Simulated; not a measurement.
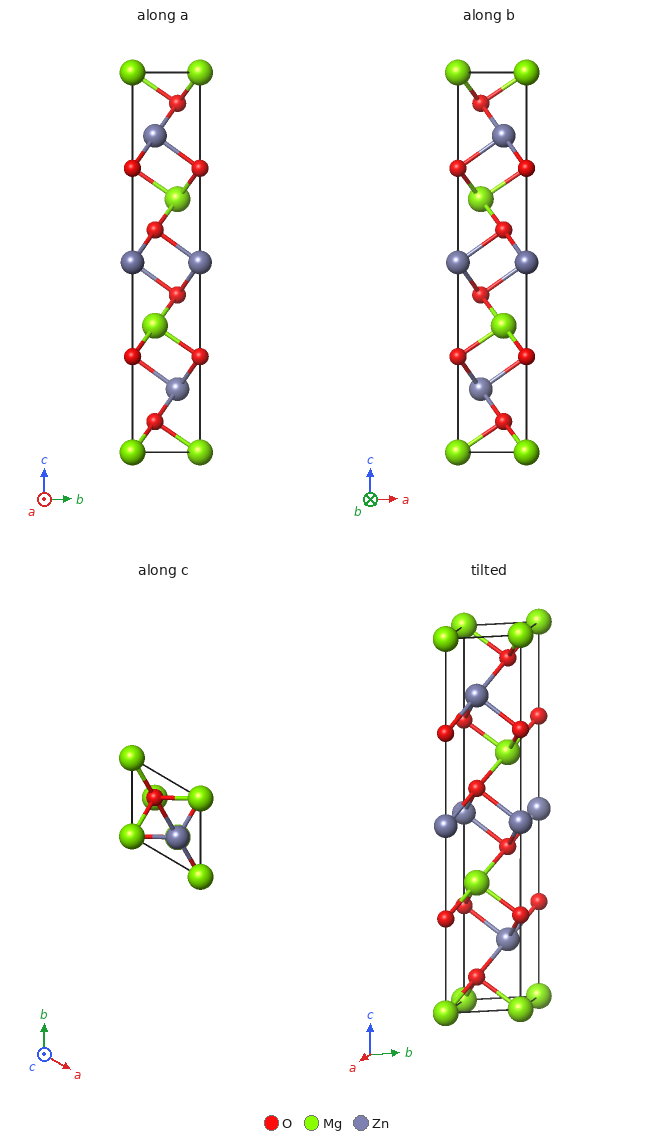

Crystal structure, ball-and-stick style, seen along the a axis, along the b axis, along the c axis and slightly off an axis. One drawn cell (a repeat of the simulation cell) is outlined, and atoms on its boundary appear in each equivalent place.

Lattice parameters: a = 3.064 Å, b = 3.017 Å, c = 14.625 Å, α = 90.00°, β = 90.00°, γ = 120.52°. Put a along x and b in the xy plane.

Q: Convert the drawing into a POSCAR file, with free fractional coordinates to two decimals.

A:
```
O Mg Zn
1.0
     3.064    0.000    0.000
    -1.532    2.599    0.000
     0.000    0.000   14.625
O Mg Zn
6 3 3
Direct
  0.67 0.33 0.08
  0.33 0.67 0.41
  0.00 0.00 0.25
  0.00 0.00 0.75
  0.67 0.33 0.59
  0.33 0.67 0.92
  0.00 0.00 0.00
  0.67 0.33 0.33
  0.33 0.67 0.67
  0.33 0.67 0.17
  0.00 0.00 0.50
  0.67 0.33 0.83
```

The cell started as a structure type filled with these elements by a generator (whether the compound takes this form wasn't checked). The cell was then strained or its atoms displaced on purpose. The program was used for an electronic-structure calculation on it.

The PBE single point behind this (4 atoms in its input) needed 5.6 s of wall time on 4 threads (processor not recorded). The command was `dft run input.yaml --threads 4 --pin off --max-ram 3686MiB --backend cpu --events-out ev --progress --plain --runs-dir out`. The program was a development build.
